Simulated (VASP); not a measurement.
## Two runs on HfO$_{2}$

System: HfO$_{2}$ (P1, 3 atoms in the cell).
Method of run 1: DFT, PBE, plane waves, PAW (VASP 6.6.1).

The structure was built on a prototype by a generator. 

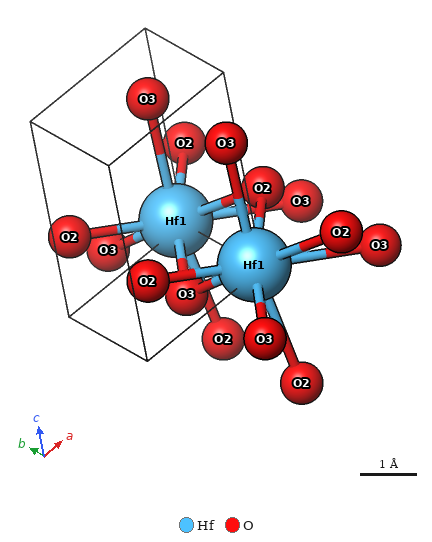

Figure 1. The structure (ball-and-stick view of the cell of the calculation, set on other vectors, seen slightly off an axis; bonded neighbours outside the cell are drawn too; atoms are numbered from 1 in the order of the input).

### INCAR, run 1
```
ENCUT = 520.000000
SIGMA = 0.020000
EDIFF = 1.00e-07
GGA = PE
PREC = Accurate
IBRION = -1
ISIF = 2
ISMEAR = -1
NBANDS = 18
NELM = 120
NSW = 0
LASPH = .TRUE.
LCHARG = .FALSE.
LWAVE = .FALSE.
LREAL = .FALSE.
```

### KPOINTS, run 1
```
KPOINTS created by Atomic Simulation Environment
0
Gamma
8 8 8
0 0 0
```

### POSCAR, run 1
```
Hf O
 1.0000000000000000
    -0.0052000000000000    2.5868000000000002    2.5941999999999998
     2.5011000000000001    0.0330000000000000    2.5560000000000000
     2.5714000000000001    2.6189000000000000   -0.0374000000000000
 Hf  O
   1   2
Cartesian
  0.1489827900000000  2.6948123100000001  2.6261714399999998
  1.3061204900000001  1.2450258100000000  1.3123420399999999
  4.0336051800000003  3.9433186000000000  3.6273043999999999
```

Launched with:
```bash
mpirun -np 1 vasp_std
```

Hardware: 1 CPU thread, shared host.

### OSZICAR and lines of OUTCAR (run 1)
```
N       E                     dE             d eps       ncg     rms          rms(c)
DAV:   1     0.896237308446E+02    0.89624E+02   -0.12576E+04  9384   0.121E+03
DAV:   2    -0.315832413023E+02   -0.12121E+03   -0.11791E+03 11912   0.287E+02
DAV:   3    -0.355854153179E+02   -0.40022E+01   -0.39882E+01 10848   0.461E+01
DAV:   4    -0.356084054464E+02   -0.22990E-01   -0.22985E-01 11568   0.393E+00
DAV:   5    -0.356085580580E+02   -0.15261E-03   -0.15261E-03 10642   0.294E-01    0.499E+01
DAV:   6    -0.297896500517E+02    0.58189E+01   -0.22345E+01  9548   0.333E+01    0.416E+01
DAV:   7    -0.296772310943E+02    0.11242E+00   -0.78962E-01 10426   0.716E+00    0.288E+01
DAV:   8    -0.296595163179E+02    0.17715E-01   -0.28934E-01 10040   0.493E+00    0.944E+00
DAV:   9    -0.296374997238E+02    0.22017E-01   -0.55098E-02  9930   0.206E+00    0.263E+00
DAV:  10    -0.296379122578E+02   -0.41253E-03   -0.30964E-03 12134   0.423E-01    0.102E-01
DAV:  11    -0.296379271055E+02   -0.14848E-04   -0.17818E-04 10760   0.106E-01    0.172E-01
DAV:  12    -0.296379473755E+02   -0.20270E-04   -0.35482E-05 10448   0.406E-02    0.583E-03
DAV:  13    -0.296379478166E+02   -0.44102E-06   -0.77860E-07 12472   0.755E-03    0.814E-03
DAV:  14    -0.296379481390E+02   -0.32244E-06   -0.22998E-07 10272   0.327E-03    0.805E-03
DAV:  15    -0.296379481216E+02    0.17384E-07   -0.15796E-07  9986   0.241E-03
   1 F= -.29637948E+02 E0= -.29637948E+02  d E =-.593554E-12
[... from OUTCAR:]
   NELECT =      22.0000    total number of electrons
 E-fermi :   4.5721
  free  energy   TOTEN  =       -29.6379481216 eV
  energy  without entropy=      -29.6379481216  energy(sigma->0) =      -29.63794812
```

The input of run 2 differs as follows (lines with − go, lines with + come):
```diff
-GGA = PE
+GGA = PS
-    -0.0052000000000000    2.5868000000000002    2.5941999999999998
-     2.5011000000000001    0.0330000000000000    2.5560000000000000
-     2.5714000000000001    2.6189000000000000   -0.0374000000000000
+     0.0051000000000000    2.4878000000000000    2.5411999999999999
+     2.4965000000000002   -0.0141000000000000    2.5604000000000000
+     2.4550999999999998    2.4657000000000000    0.0273000000000000
-  0.1489827900000000  2.6948123100000001  2.6261714399999998
-  1.3061204900000001  1.2450258100000000  1.3123420399999999
-  4.0336051800000003  3.9433186000000000  3.6273043999999999
+  2.4400029000000001  2.5007586399999999  0.1347830600000000
+  1.2400626100000001  1.2662048500000000  1.3231311200000000
+  3.6925221900000000  3.7007941399999997  3.8677434300000000
```

Predict how the results change.

The total energies belong to different methods, so their difference says nothing on which is more stable or more accurate. The pressure goes from 0.75 to 5.44 GPa. The largest force goes from 3.299 to 0.717 eV/Å. The volume per atom goes from 11.35 to 10.39 Å³. The functional changes from PBE to PBEsol. The SCF takes 14 iterations against 15.

### OSZICAR and lines of OUTCAR (run 2)
```
N       E                     dE             d eps       ncg     rms          rms(c)
DAV:   1     0.883675967855E+02    0.88368E+02   -0.12708E+04  9360   0.122E+03
DAV:   2    -0.329776303610E+02   -0.12135E+03   -0.11819E+03 11946   0.290E+02
DAV:   3    -0.367416991462E+02   -0.37641E+01   -0.37510E+01 10914   0.451E+01
DAV:   4    -0.367618282124E+02   -0.20129E-01   -0.20125E-01 11468   0.368E+00
DAV:   5    -0.367619468169E+02   -0.11860E-03   -0.11860E-03 10588   0.262E-01    0.548E+01
DAV:   6    -0.317193472904E+02    0.50426E+01   -0.17535E+01  9612   0.309E+01    0.453E+01
DAV:   7    -0.316087471147E+02    0.11060E+00   -0.61984E-01 10624   0.659E+00    0.293E+01
DAV:   8    -0.315821783402E+02    0.26569E-01   -0.18949E-01 10414   0.401E+00    0.766E+00
DAV:   9    -0.315681046048E+02    0.14074E-01   -0.45951E-02  9972   0.176E+00    0.267E+00
DAV:  10    -0.315678815954E+02    0.22301E-03   -0.27115E-03 10956   0.400E-01    0.148E-01
DAV:  11    -0.315678963257E+02   -0.14730E-04   -0.12452E-04 11280   0.977E-02    0.152E-01
DAV:  12    -0.315678980063E+02   -0.16806E-05   -0.14730E-05 10694   0.277E-02    0.480E-03
DAV:  13    -0.315678983695E+02   -0.36320E-06   -0.64346E-07 11388   0.648E-03    0.160E-03
DAV:  14    -0.315678984163E+02   -0.46789E-07   -0.37780E-08  7402   0.135E-03
   1 F= -.31567898E+02 E0= -.31567898E+02  d E =-.322481E-12
[... from OUTCAR:]
   NELECT =      22.0000    total number of electrons
 E-fermi :   5.1056
  free  energy   TOTEN  =       -31.5678984163 eV
  energy  without entropy=      -31.5678984163  energy(sigma->0) =      -31.56789842
```

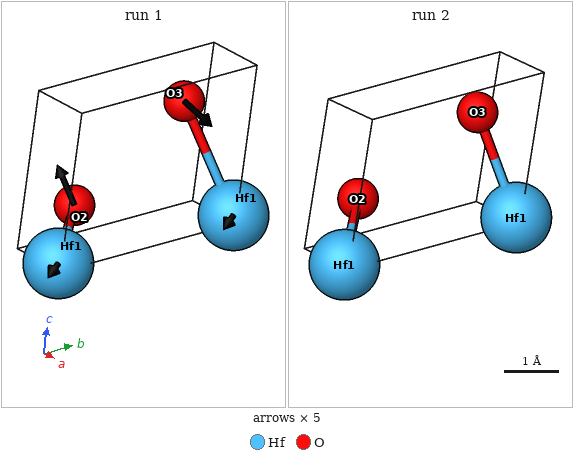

Figure 2. The two input geometries at one scale (ball-and-stick view of the reduced cell, seen slightly off an axis). The black arrows on the first give the shifts of the atoms relative to the cell, with their mean removed, magnified 5 times. The largest move relative to the cell is that of O2, 0.17 Å. Largest moves by element: O 0.17 Å, Hf 0.08 Å. (The mean shift of all atoms is removed.) The volume changes by −8.5 %, with a stays at 3.576 Å, b 3.578 → 3.531 Å (−1.3 %), c 3.663 → 3.545 Å (−3.2 %), α 61.1° → 59.5°, β 60.9° → 58.5°, γ 61.6° → 60.0°. Among the contacts that change: Hf1–O2 2.439 → 2.092 Å, Hf1–O3 2.410 → 2.162 Å.

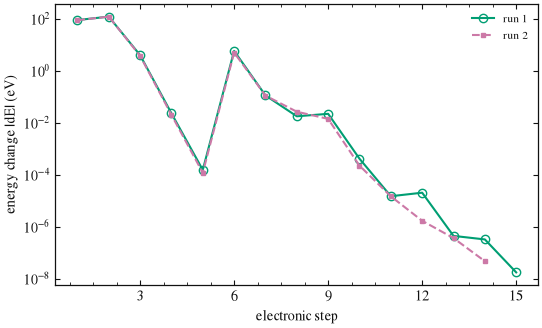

Figure 3. Convergence of the two runs: energy change |dE| against the electronic step. Run 1 takes 15 steps in all, and run 2 takes 14.

### The two runs side by side

| quantity | run 1 | run 2 |
| --- | --- | --- |
| outcome | converged | converged |
| free energy per atom (eV) | −9.8793 | −10.5226 |
| gap on the mesh (eV) | 3.63 | 3.65 |
| pressure (GPa) | 0.75 | 5.44 |
| volume per atom (Å³) | 11.35 | 10.39 |
| largest force (eV/Å) | 3.299 | 0.717 |
| SCF iterations | 15 | 14 |
| irreducible k-points | 260 | 260 |

For both runs: Spin–orbit coupling is left out, which matters for Hf.

Wall-clock times with 3 atoms in the input: PBEsol single point, 59 s; PBE single point, 65 s. They ran on one MPI rank of Intel Xeon 6975P-C. The times give a sense of scale, and aren't a controlled comparison. The machines were shared with other jobs, which can slow a run.
